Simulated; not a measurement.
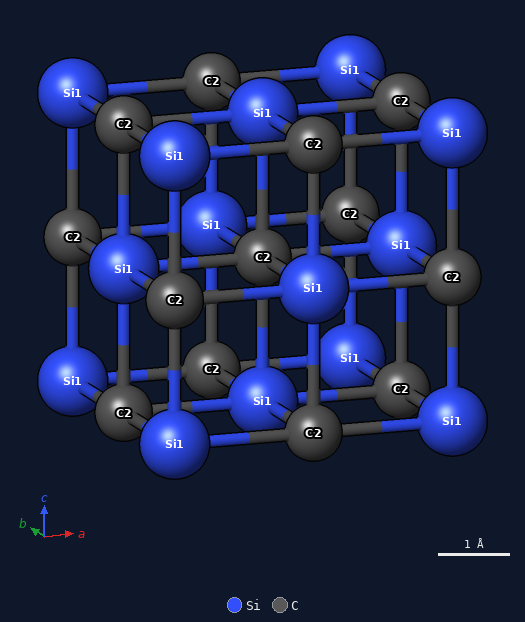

**Figure 1.** The structure (ball-and-stick view of the cell 4 times as large as that of the calculation, set on its symmetry axes, seen slightly off an axis; atoms are numbered from 1 in the order of the input).

## SiC: single-point calculation

System: SiC (2 atoms in the cell).
Method: DFT PBE, scalar-relativistic, plane waves, PAW, no spin polarisation.

The structure was built on a prototype by a generator; it need not be a known phase. Figures and captions count atoms from 1; the log counts them from 0 in places.

## Log
```
Engine: dft, aarch64-unknown-linux-gnu
Pseudopotentials: kind: paw
Pseudopotential: Si, paw, valence charge 4, recommended cutoff 420 eV (normal), Si.paw
Pseudopotential: C, paw, valence charge 4, recommended cutoff 420 eV (normal), C.paw
Functional definition: PBE
  parameter kappa = 0.804
  parameter beta = 0.06672455060314922
  exchange = pbe_x(kappa = kappa, mu = beta*pi^2/3)
  correlation = pbe_c(beta = beta)
Crystal: 2 atoms, lattice volume = 18.367 Å³
Basis set: ecut = 420 eV, 339 PW (Γ), exchange–correlation on 40×40×40 points (8 copies of the dense FFT grid, shifted against one another)
Bands: 8, of which v1, the nominal top of the filled ones, is band 4 counted from 1 (3 counted from 0)
Symmetry: 48 space group operations
Space group: Fm-3m (ITA 225), of the structure as read, at distance tolerance 2.6e-5 Å
k-points: 195 of 5832
Non-local potential: Si, projectors of the file, l = 0: 2, l = 1: 2, l = 2: 2
Non-local potential: C, projectors of the file, l = 0: 2, l = 1: 2, l = 2: 1
PAW form: soft (Blöchl's): semilocal exchange-correlation on the pseudo side does not see the compensation charge
PAW one-centre angular grid: Si, 110 points (default); XC on 64 Gauss nodes
PAW one-centre angular grid: C, 110 points (default); XC on 64 Gauss nodes
Initial density: superposition of atomic densities (neutral atoms: chi_scale 0, normalization atom), corrected by the library's trained network
Initial wavefunctions: pseudopotential atomic-orbital guess
Functional: x = pbe(κ = 0.804, μ = 0.2195149727645171), c = pbe(β = 0.06672455060314922)
SCF iter   1: F=—  HF=-885.577786 eV  |F-HF|=—  |Δ(HF+E_count)|=         —  Δρ=1.56e-3  dr2=2.12e-4  ethr=1.77e-3  ⟨swp⟩=5.2  Hψ=11792  notcnv=0
preconditioner: auto → none  [metal: Δε(μ)=0.025 eV  Ē_g=13.911 eV  σ=0.100 eV  W_gap=0.14  n_scr=0 (ndim 8)  ℏωp=24.5 eV  f_vac=0.000  D(μ)=0.59/eV (n_scr^D=0)]
SCF iter   2: F=—  HF=-885.577906 eV  |F-HF|=—  |Δ(HF+E_count)|=   1.20e-4  Δρ=7.47e-4  dr2=3.54e-5  ethr=2.65e-6  ⟨swp⟩=2.3  Hψ=3823  notcnv=0
SCF iter   3: F=—  HF=-885.577986 eV  |F-HF|=—  |Δ(HF+E_count)|=   8.02e-5  Δρ=1.15e-4  dr2=1.64e-6  ethr=4.43e-7  ⟨swp⟩=2.4  Hψ=2284  notcnv=0
iter 4 did not close the SCF: its close was put off for the readings that it lacked (scf_convergence_deferred on its scf_iter line)
SCF iter   4: F=-885.577988 eV  HF=-885.577988 eV  |F-HF|=3.80e-8  |Δ(HF+E_count)|=   1.18e-6  Δρ=2.02e-5  dr2=7.79e-8  ethr=2.05e-8  ⟨swp⟩=2.3  Hψ=2383  notcnv=0
iter 5 did not close the SCF: its close was put off for the readings that it lacked (scf_convergence_deferred on its scf_iter line)
SCF iter   5: F=-885.577988 eV  HF=-885.577988 eV  |F-HF|=9.55e-11  |Δ(HF+E_count)|=   5.88e-9  Δρ=1.01e-6  dr2=8.65e-11  ethr=9.74e-10  ⟨swp⟩=2.6  Hψ=2346  notcnv=0
SCF iter   6: F=-885.577988 eV  HF=-885.577988 eV  |F-HF|=2.27e-13  |Δ(HF+E_count)|=  1.93e-10  Δρ=9.59e-8  dr2=1.20e-12  ethr=1.08e-12  ⟨swp⟩=3.7  Hψ=6453  notcnv=0
SCF 1 converged in 6 iterations: F = -885.577988 eV  dr2 = 1.20e-12
  greatest PAW one-centre occupation: 0.642 electrons in one spin orbital (limit 2), on the C atom at site 1 (counted from 0), in its partial waves of l = 0
```

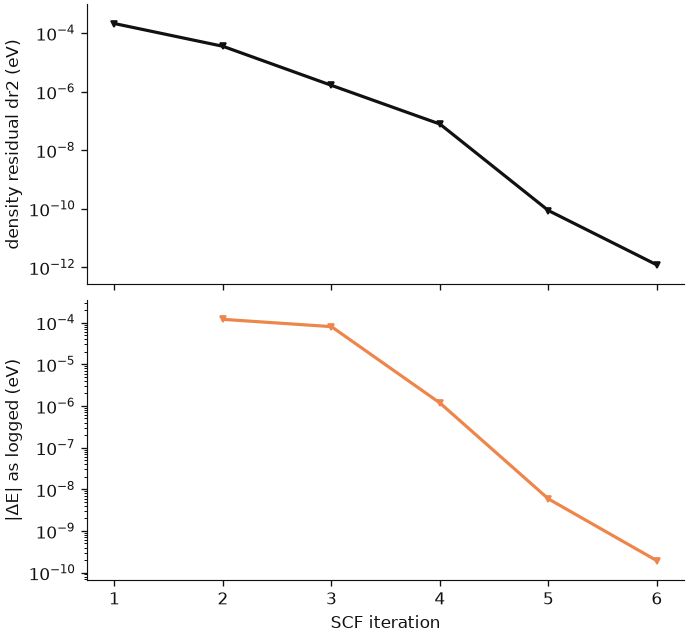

**Figure 2.** Convergence of the self-consistent field: density residual dr2 and size of the energy change against the SCF iteration. The residual falls at every step.

```
SCF converged after 6 iterations
Free energy (F): -885.577988 eV
Harris-Foulkes:  -885.577988 eV  (|F-HF|=2.27e-13)
Internal energy: -885.575067 eV  (E = F + TS)
E sigma→0 (E₀):  -885.576527 eV
Entropy (-TS):   -0.002921 eV (-1.460 meV/atom)
Fermi energy:    12.312245 eV
--- Per-component energies (eV) ---
  E_band       = 45.436852
  E_kinetic    = 133.276519
  E_local      = -59.749124  (includes V_loc(G=0)·N_el)
  E_nonlocal   = 49.166694
  E_hartree    = 19.837748
  E_xc         = -104.710398
  E_vxc        = -108.532355  (∫ρ·V_xc dr)
  E_paw        = -611.241348  (= ΣΔE_a)
  E_vpaw       = -8.400395  (= ΣTr[D̂ρ^β])
  E_aug_tail   = 0.000011  (compensation charges beyond the density's cutoff)
  E_ewald      = -312.155168
  E_smearing   = -0.002921  (= −TS)
  E_closure    = -0.000000  (closes the sum)
  Σ components = -885.577988   (vs F -885.577988, Δ=0.00e0)
--- Forces (eV/Å), atoms counted from 1 ---
  atom   1  Si    -0.00000000     0.00000000     0.00000000
  atom   2  C      0.00000000    -0.00000000    -0.00000000
  max |Σ_I F_I| component: 7.43e-30 eV/Å
--- Stress (GPa, compression-positive) ---
      -18.868718       0.000000      -0.000000
        0.000000     -18.868718      -0.000000
       -0.000000       0.000000     -18.868718
  P = ⅓ Tr σ = -18.8687 GPa (-188.687 kbar)
--- Band table (eV; the first three rows and the last of 195) ---
  k-point 0: bands = ["-4.8835", "12.4231", "12.4231", "12.4231", "18.1630", "21.3244", "21.3244", "21.3244"]
  k-point 1: bands = ["-4.8134", "12.0023", "12.3859", "12.3859", "18.3589", "21.1625", "21.4323", "21.4323"]
  k-point 2: bands = ["-4.6038", "10.9405", "12.2847", "12.2847", "18.6700", "20.9920", "21.4392", "21.4392"]
  k-point 194: bands = ["1.9900", "4.9181", "5.6510", "5.6671", "16.1573", "19.8142", "20.9157", "22.8848"]
```

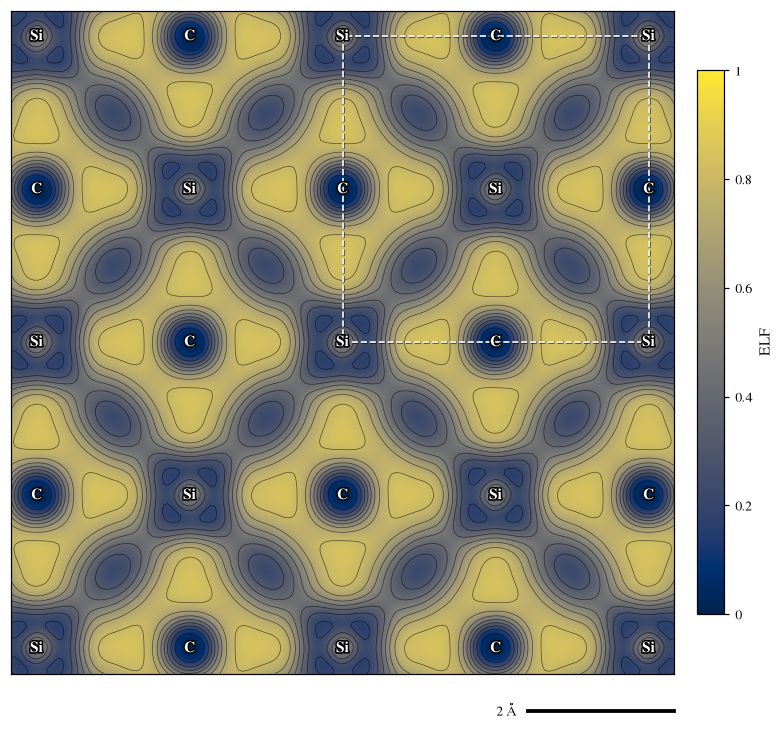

**Figure 3.** Electron localisation function on the (010) plane of the conventional cell. The plane passes through Si and C nuclei. Si–C (2.09 Å): the ELF peaks at about 0.85 between the atoms (localised, shared-pair bonding). The plotted fields are those of the smooth pseudo-waves, so they aren't physical inside the PAW spheres.

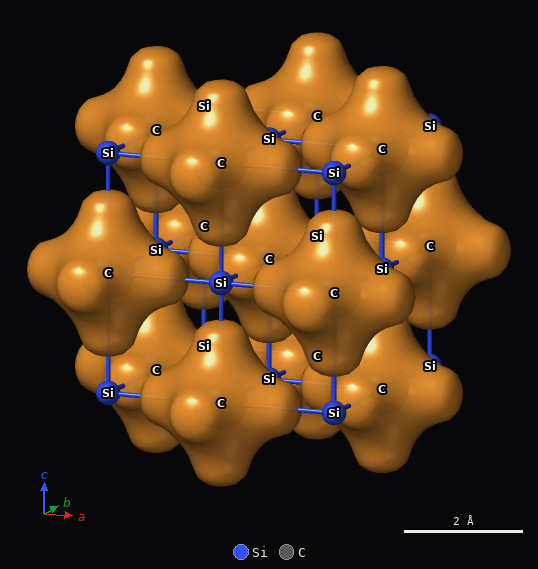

**Figure 4.** Isosurface of the ELF at 0.6 (orange), seen slightly off an axis. Core shells and regions of very low density are left out. Sticks mark near contacts. The outline is the cell set on symmetry axes.

The run was set up as follows.

## Input file
```yaml
crystal:
  lattice:
    - [0.0, 2.0941419912, 2.0941419912]
    - [2.0941419912, 0.0, 2.0941419912]
    - [2.0941419912, 2.0941419912, 0.0]
  atoms:
    - { symbol: Si, position: [0.0, 0.0, 0.0] }
    - { symbol: C, position: [0.5, 0.5, 0.5] }
basis:
  ecutwfc: 420
kpoints:
  mp_grid: { grid: [18, 18, 18] }
hamiltonian:
  xc: pbe
scf:
  occupations: { method: gaussian, width: 0.1 }
output:
  forces: true
  stress: true
  eigenvalues: true
  write_density: true
  write_potential: true
  elf: true
  volumetric_format: npy
```

Launch command:
```bash
dft run input.yaml --threads 1 --pin off --max-ram 2560MiB --backend cpu --events-out ev --progress --plain --runs-dir out
```

## Key numbers

```json
{"quantity": "outcome", "value": "converged"}
{"quantity": "space group (tolerance 0.01 Å)", "value": "Fm-3m (225)"}
{"quantity": "electrons treated", "value": "8"}
{"quantity": "free energy", "value": "−885.5780 eV"}
{"quantity": "Fermi energy", "value": "12.312 eV"}
{"quantity": "gap on the k-point mesh", "value": "none (metallic)"}
{"quantity": "pressure", "value": "−18.87 GPa"}
{"quantity": "largest force (length of the vector)", "value": "under 0.001 eV/Å"}
{"quantity": "hardware", "value": "1 thread of Arm Neoverse V1, 24 GiB of memory available, shared host"}
{"quantity": "wall time", "value": "3.2 s"}
{"quantity": "peak memory", "value": "0.3 GiB"}
```

## Remarks

The cell is under a tension of 18.9 GPa at this level, so it is not at its volume of zero pressure.
